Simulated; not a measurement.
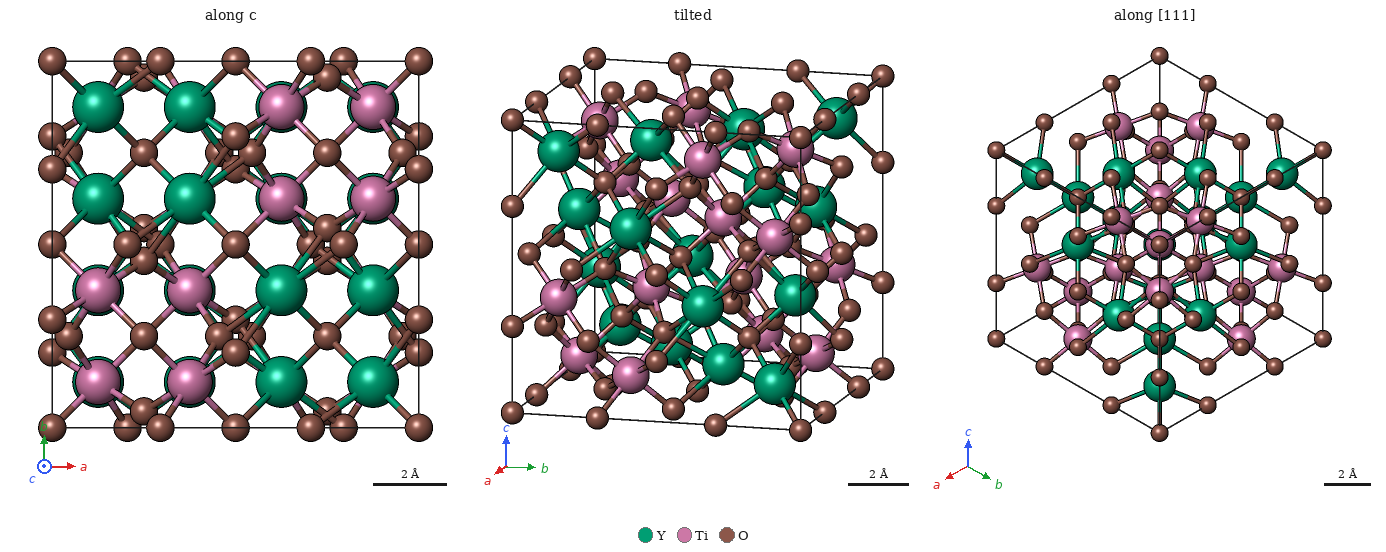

View along the c axis, slightly off an axis and along [111], drawn as a ball-and-stick model. Thin lines show the conventional unit cell, with boundary atoms drawn in all their periodic places.

Bonding distances used: O–Ti up to 2.47 Å, O–Y up to 3.12 Å (cut-off distances).

The composition is Y2Ti2O7.

What is the coordination of Ti?

Each Ti has six O in a distorted octahedral arrangement at about 2.0 Å.

In how many dimensions do the bonds extend?

The bonds build a three-dimensional framework.

It goes back to a measured structure from the Crystallography Open Database. Earlier steps of the study may have refined or changed the cell and positions. An electronic-structure calculation with the program was run on it.

Time and hardware: the run behind this (22 atoms in its input) took 51 s (wall time) on one thread of Intel Xeon 6975P-C (Granite Rapids). The host was shared, and the program was a development build.
